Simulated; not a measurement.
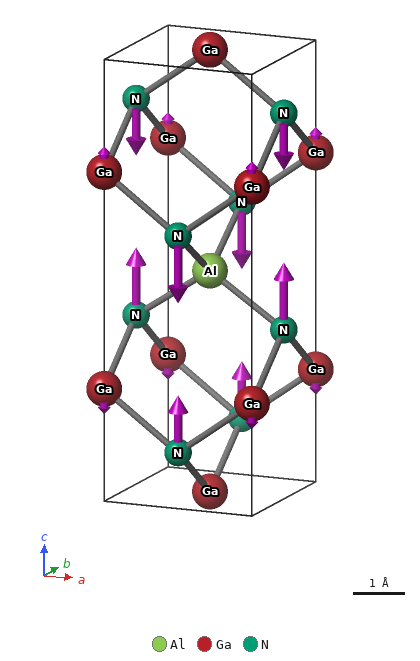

One vibrational mode of a crystal of AlGa3N4 (a generated structure) at the zone centre. The purple arrows are the displacements of the atoms (eigenvector over the root of the mass), of arbitrary overall length and sign. The picture is a ball-and-stick view of the cell of the calculation, seen slightly off an axis.

All numbers below come from an electronic-structure code, DFT PBE, scalar-relativistic, plane waves, PAW. (plane-wave cutoff 420 eV; k-point mesh 8 × 8 × 4; occupations fixed; no spin polarisation)

Frequencies are those without the non-analytic (LO–TO) term.

Question: What mode is this, and where does it lie in the spectrum?

Answer: This is the A₁ mode at 691 cm⁻¹, optical level 13 of 14, counted from below, Raman-active by symmetry. The Al atoms stay at rest; all motion is along c; atoms of one kind move against one another, with no net shift of any sublattice; the kinetic energy is shared as N 89 %, Ga 11 %.

Timing: a run of the PBE phonon calculation behind this needed 40 min of wall time on one thread of Intel Xeon Platinum 8259CL (Skylake/Cascade Lake), with a peak memory of 2 GiB. The host was shared with other jobs. The program was a development build.
